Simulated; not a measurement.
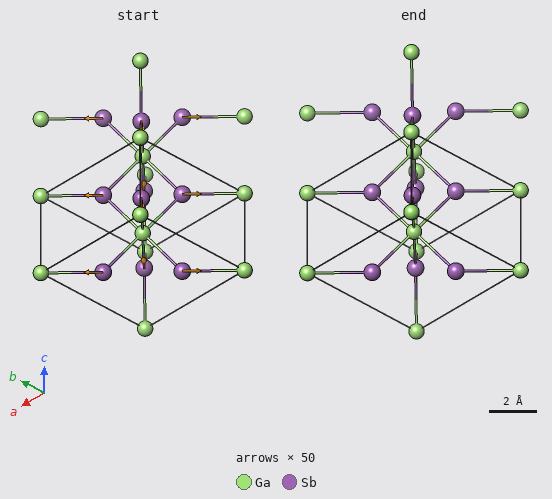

The structure of crystalline GaSb₂ (built on the rutile_136 type) (coarse preliminary run) before (left) and after (right) a relaxation, at one scale. The orange arrows give the displacements (the part carried along by the change of the cell is left out), magnified 50 times.

A ball-and-stick model of the cell of the calculation, repeated 1 × 1 × 2 with one cell outlined, seen from a free direction.

Case: rutile type (P4_2/mnm, No. 136).

Computed with an electronic-structure code, DFT PBE, scalar-relativistic, plane waves, PAW.

The input:
```yaml
crystal:
  lattice:
    - [6.231428276, 0.0, 0.0]
    - [0.0, 6.231428276, 0.0]
    - [0.0, 0.0, 4.0136691922]
  atoms:
    - { symbol: Ga, position: [0.0, 0.0, 0.0] }
    - { symbol: Ga, position: [0.5, 0.5, 0.5] }
    - { symbol: Sb, position: [0.306, 0.306, 0.0] }
    - { symbol: Sb, position: [0.194, 0.806, 0.5] }
    - { symbol: Sb, position: [0.694, 0.694, 0.0] }
    - { symbol: Sb, position: [0.806, 0.194, 0.5] }
basis:
  ecutwfc: 420
kpoints:
  mp_grid: { grid: [4, 4, 4] }
hamiltonian:
  xc: pbe
scf:
  occupations: { method: gaussian, width: 0.1 }
  lower_state_search: "off"
output:
  forces: true
  stress: true
  eigenvalues: true
relax:
  adjacent_minimum: "off"
  f_tol: 0.04
  max_steps: 70
  cell: { stress_tol: 0.4 }
```

Run as
```bash
dft run input.yaml --threads 1 --pin off --max-ram 2560MiB --backend cpu --events-out ev --progress --plain --runs-dir out
```

Q: Describe what moved and what it gained.

A: Over 2 accepted moves (3 points after the start) the energy falls by 0.478 eV per cell of the calculation. Largest force component: 0.24 eV/Å at the start, 0.023 eV/Å at the end. Pressure: 8.04 GPa at the start and −0.10 GPa at the end. The SCF was repeated once at an unchanged geometry on a basis and grid sized afresh for the cell, which shifted the energy by 4.3 meV per cell of the calculation at most. The largest moves relative to the cell, 0.017 Å, are those of Sb3, Sb4, Sb5 and Sb6. Sb3 goes along [−1 −1 0]. Ga stays in place. Cell: a = b 6.231 → 6.522 Å (+4.7 %), c 4.014 → 4.171 Å (+3.9 %). Volume +13.8 %. Near-neighbour distances that change, for instance: Ga1–Sb4 2.636 → 2.759 Å, Ga1–Sb3 2.697 → 2.805 Å. The space group stays P4_2/mnm (No. 136). The run took 23 s on 1 thread of Intel(R) Xeon(R) 6975P-C (Granite Rapids) (shared host), peak memory 0.54 GiB.

Limits of the set-up: the k-point mesh may be coarse for a cell with partly filled bands.
